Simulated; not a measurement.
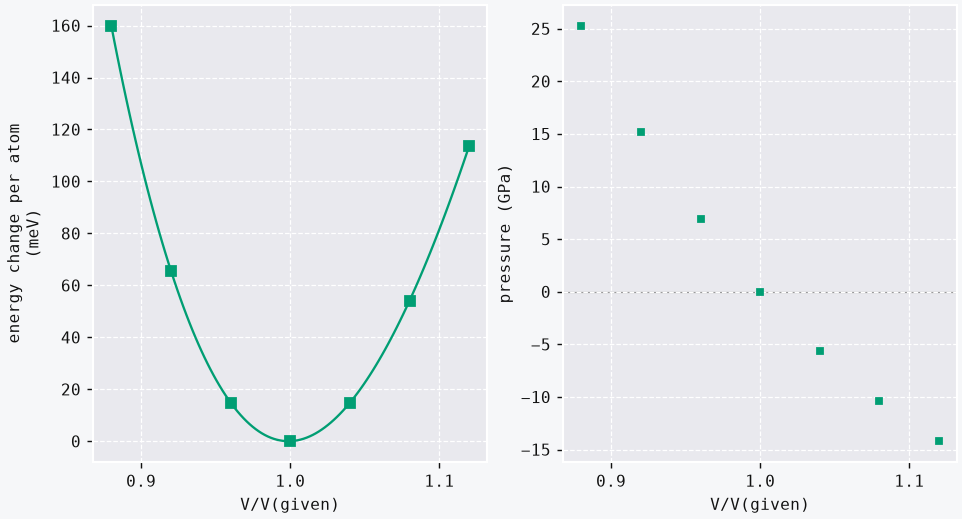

The figure shows the energy change per atom and pressure against V/V(given) for Nb, space group P6_3/mmc (No. 194).

Starting cell:
```
CELL_PARAMETERS angstrom
2.87912 0.00000 0.00000
-1.43956 2.49339 0.00000
0.00000 0.00000 10.54450
ATOMIC_POSITIONS crystal
Nb 0.00000 0.00000 0.00000
Nb 0.00000 0.00000 0.50000
Nb 0.33333 0.66667 0.25000
Nb 0.66667 0.33333 0.75000
```

Calculation: plane-wave DFT, scalar-relativistic PAW made under PBE with cores redone for the functional, no dispersion; the given relaxed cell is scaled uniformly, energy at zero smearing counts from the unscaled cell, pressure at the given Fermi-Dirac smearing is positive in compression. Level: revPBE, no spin polarisation.

| setting | value |
| --- | --- |
| wave cutoff | 420 eV |
| smearing width | 0.1 eV |
| k mesh | 14×14×4 |

V(given) is 18.92 Å³/atom.

> What equilibrium volume and bulk modulus follow from the curve?

A third-order Birch–Murnaghan fit gives V0 = 18.90 Å³/atom, B0 = 157 GPa and B′ = 3.8.

> How does the pressure vary with V/V(given)?

It falls from 25.30 GPa at V/V(given) 0.88 to −14.21 GPa at 1.12, and changes sign near 1.00.

The computed values:

| V/V(given) | energy change per atom (meV) | pressure (GPa) |
| --- | --- | --- |
| 0.88 | 160 | 25.30 |
| 0.92 | 66 | 15.22 |
| 0.96 | 15 | 6.90 |
| 1.00 | 0 | 0.02 |
| 1.04 | 15 | −5.66 |
| 1.08 | 54 | −10.35 |
| 1.12 | 114 | −14.21 |

Run times: 7 timed runs behind this (revPBE equation of state; inputs of 4 atoms) took 4 to 6.3 s of wall time each (median 4.3 s), on 2 threads (processor not recorded). The program was a development build.
